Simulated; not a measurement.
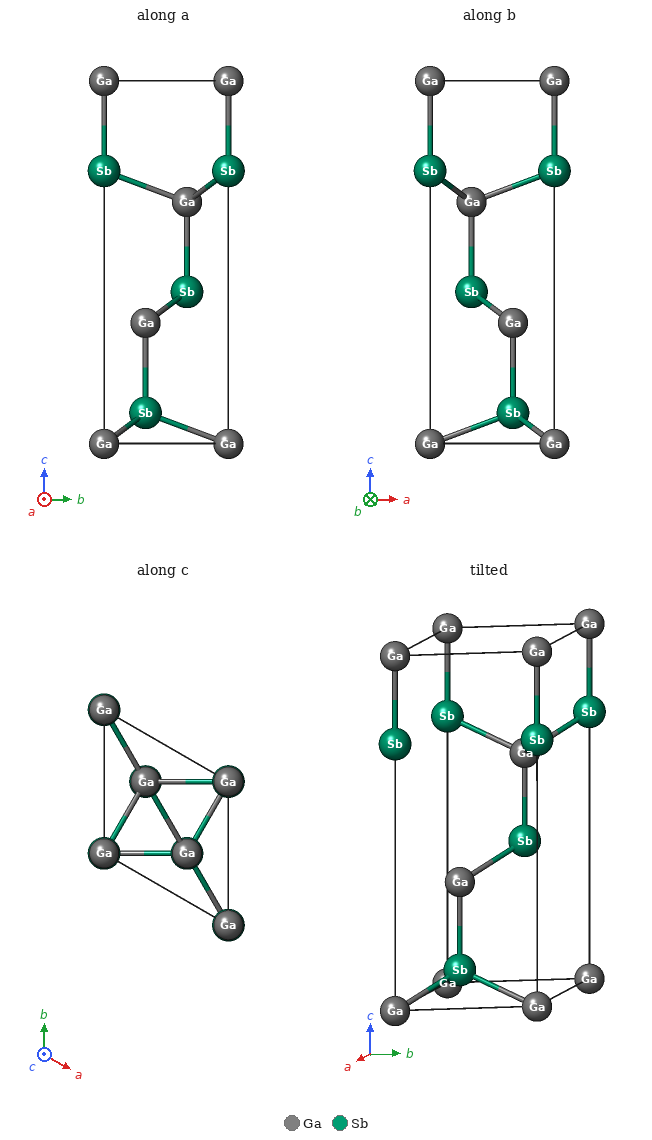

Ball-and-stick model, viewed along the a axis, along the b axis, along the c axis and slightly off an axis. The parallelepiped is the conventional unit cell.

Lattice parameters: a = 4.3358 Å, b = 4.3358 Å, c = 10.9561 Å, α = 90.000°, β = 90.000°, γ = 120.000°.

**Express the structure as a CIF in P1 with every atom of the cell, with free fractional coordinates to two decimals.**

```cif
data_structure
_symmetry_space_group_name_H-M 'P 1'
_symmetry_Int_Tables_number 1
_cell_length_a 4.3358
_cell_length_b 4.3358
_cell_length_c 10.9561
_cell_angle_alpha 90.000
_cell_angle_beta 90.000
_cell_angle_gamma 120.000
_cell_volume 178.37
loop_
_atom_site_label
_atom_site_type_symbol
_atom_site_fract_x
_atom_site_fract_y
_atom_site_fract_z
_atom_site_occupancy
Ga1 Ga 0.6667 0.3333 0.33 1
Sb1 Sb 0.6667 0.3333 0.08 1
Ga2 Ga 0.3333 0.6667 0.67 1
Sb2 Sb 0.3333 0.6667 0.42 1
Ga3 Ga 0.00 0.00 0.00 1
Sb3 Sb 0.00 0.00 0.75 1
```

The cell started as a structure type filled with these elements by a generator (whether the compound takes this form wasn't checked). The cell was then strained or its atoms displaced on purpose. It was run through an electronic-structure code as a DFT input.

Run time: the r2SCAN single point behind this (2 atoms in its input) took 3.6 s of wall time on 4 threads (processor not recorded). The command was `dft run input.yaml --threads 4 --pin off --max-ram 3686MiB --backend cpu --events-out ev --progress --plain --runs-dir out`. The program was a development build.
